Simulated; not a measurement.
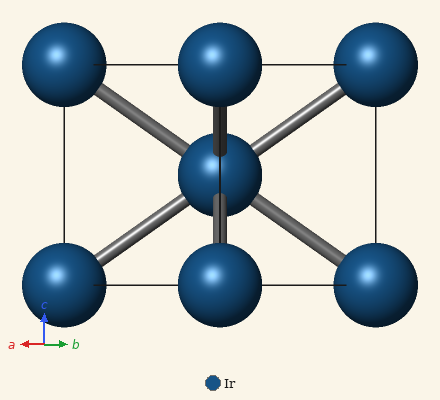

Ir (Im-3m, No. 229): the input geometry of an electronic-structure calculation (not necessarily at equilibrium); the starting structure was generated, so it need not be a known form of this composition.

```
Ir
1.0
     3.06075    0.00000    0.00000
     0.00000    3.06075    0.00000
     0.00000    0.00000    3.06075
Ir
2
Direct
  0.00000 0.00000 0.00000
  0.50000 0.50000 0.50000
```

What will an integrated-DPC-like image along [110] show? Simulated as the projected potential of neutral atoms (B = 0.5 Å²) blurred by a 0.56 Å probe, the thin-sample limit of integrated differential phase contrast. The speckle of an amorphous layer was added.

The columns repeat on a rectangular net of 1.53 × 2.16 Å (plane group p2mm). All columns are alike (Ir). The shortest distance between visible columns is 1.53 Å in projection. Along the beam the structure repeats every 4.33 Å (by the cell; the image doesn't show it).

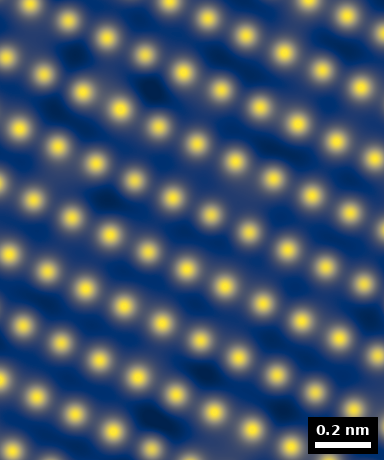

The simulated image.

The calculation behind this took 2 s of wall time on 2 threads of Arm Neoverse V1. The host was shared, and the program was a development build.
